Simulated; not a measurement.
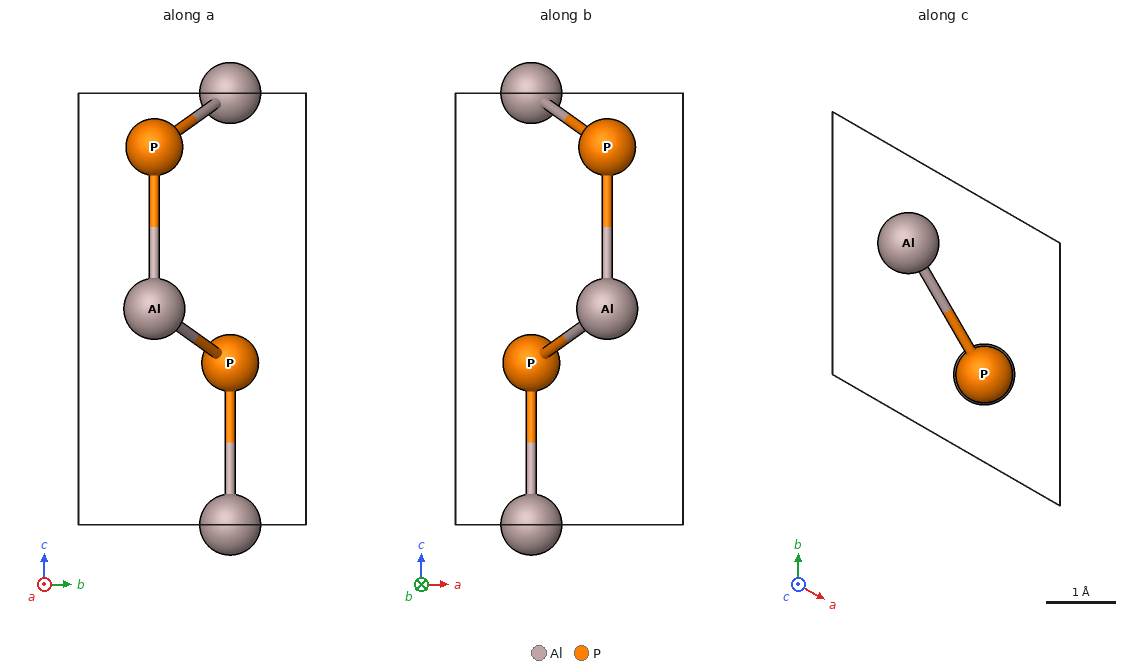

Crystal structure, ball-and-stick style, seen along the a axis, along the b axis and along the c axis. Lines trace the edges of the conventional unit cell.

Lattice parameters: a = 3.8279 Å, b = 3.8279 Å, c = 6.2886 Å, α = 90.000°, β = 90.000°, γ = 120.000°.

**Record the structure as a CIF with its space group and independent sites.**

```cif
data_structure
_symmetry_space_group_name_H-M 'P 63 m c'
_symmetry_Int_Tables_number 186
_cell_length_a 3.8279
_cell_length_b 3.8279
_cell_length_c 6.2886
_cell_angle_alpha 90.000
_cell_angle_beta 90.000
_cell_angle_gamma 120.000
_cell_volume 79.80
loop_
_atom_site_label
_atom_site_type_symbol
_atom_site_symmetry_multiplicity
_atom_site_Wyckoff_symbol
_atom_site_fract_x
_atom_site_fract_y
_atom_site_fract_z
_atom_site_occupancy
Al1 Al 2 b 0.3333 0.6667 0.0002 1
P1 P 2 b 0.3333 0.6667 0.3748 1
```

The starting point was a structure type filled with these elements by a generator (whether the compound takes this form wasn't checked). The cell was then strained or its atoms displaced on purpose. It was run through an electronic-structure code as a DFT input.

Timing: the run behind this (4 atoms in its input) took 54 s of wall time on 2 threads of AMD EPYC 7R13 (Zen 3), with a peak memory of 1.2 GiB. Command: `dft run input.yaml --threads 2 --pin off --max-ram 29491MiB --backend cpu --events-out ev --progress --plain --runs-dir out`. The host was shared, and the program was a development build.
